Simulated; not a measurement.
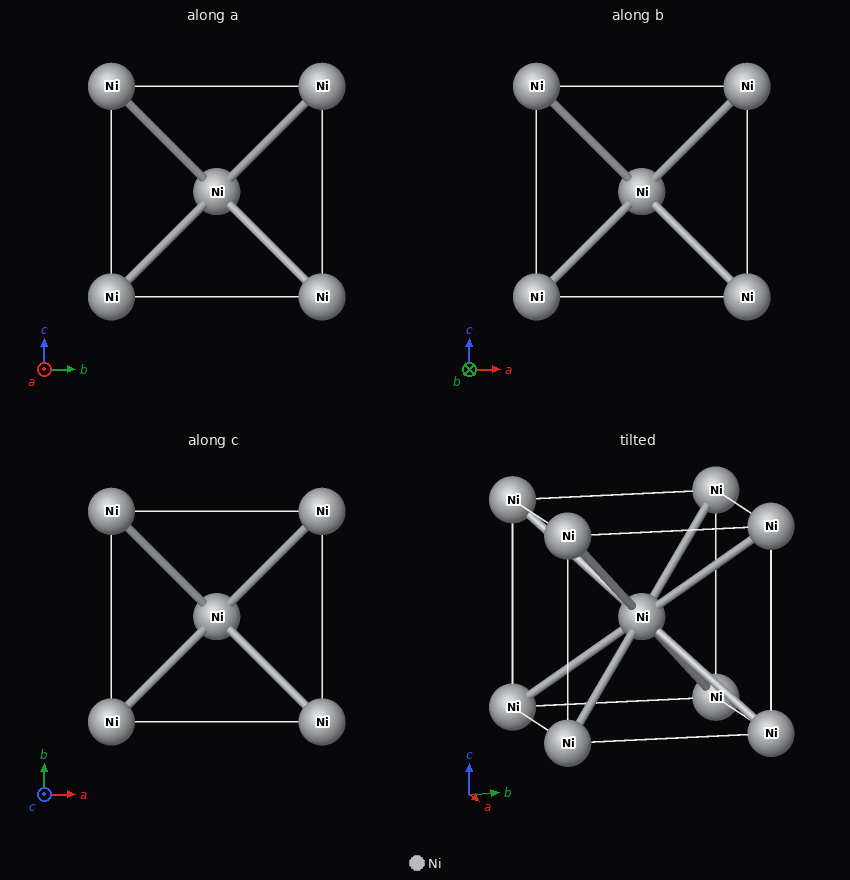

Shown here is a ball-and-stick view of the crystal, taken along the a axis, along the b axis, along the c axis and slightly off an axis. The edges of the conventional unit cell are marked.

Lattice parameters: a = 2.718 Å, b = 2.718 Å, c = 2.718 Å, α = 90.00°, β = 90.00°, γ = 90.00°.

Q: Express the structure as a table of Wyckoff sites.

A: Space group Im-3m (No. 229).
```
atom  site       x       y       z
  Ni    2a  0.0000  0.0000  0.0000
```

It goes back to a structure type filled with this element by a generator (whether the element takes this form wasn't checked). Earlier steps of the study may have refined or changed the cell and positions. The program was used for an electronic-structure calculation on it.

At this level of theory the cell isn't at rest (compressed, at 10 GPa), so its distances can differ from those at equilibrium, the more so the softer the solid.

Time and hardware: the PBEsol equation of state behind this took 5.7 s of wall time on 2 threads (processor not recorded). The program was a development build.
